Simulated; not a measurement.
LaVO$_{3}$ (Pm-3m, No. 221): the geometry relaxed (final pressure about 6.7 GPa) with DFT, PAW plane waves, pbe, spin-orbit; the starting structure was generated, so it need not be a known form of this composition.

```xyz
5
Lattice="3.8687 0.0000 0.0000 0.0000 3.8687 0.0000 0.0000 0.0000 3.8687" Properties=species:S:1:pos:R:3 pbc="T T T"
O     1.9343    1.9343    0.0000
O     0.0000    1.9343    1.9343
O     1.9343    0.0000    1.9343
La    0.0000    0.0000    0.0000
V     1.9343    1.9343    1.9343
```

**What will a Z-contrast image along [221] show? Simulation: incoherent imaging, intensity Z^1.7 per atom, probe width 0.50 Å, thin sample. The probe carries 15 % of its weight in a tail 2.5 times as wide.**

The columns repeat on a centred rectangular net of 1.82 × 5.47 Å (plane group c2mm). The brightest columns hold 1 La per repeat; in falling brightness follow 1 V + 1 O (about 25 %). Brightness is counted from the darkest point of the image. The O columns make no clear peak of their own: they are too faint or too near a brighter column. The closest visible columns (V + O and La) are 0.91 Å apart in projection. Along the beam the structure repeats every 11.61 Å.

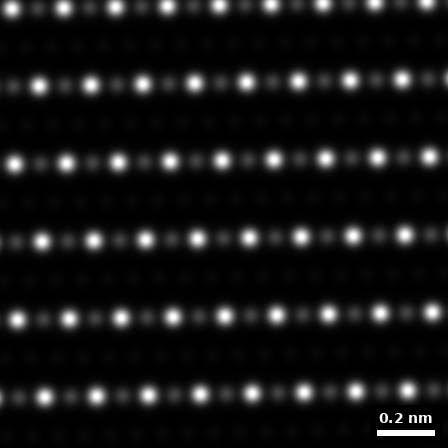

The simulated image.

Cost: the run behind this (5 atoms in its input) took 1.7 min on 2 threads (processor not recorded). Launch command: `dft run input.yaml --threads 2 --pin off --max-ram 2560MiB --backend cpu --events-out ev --progress --plain --runs-dir out`. The program was a development build.
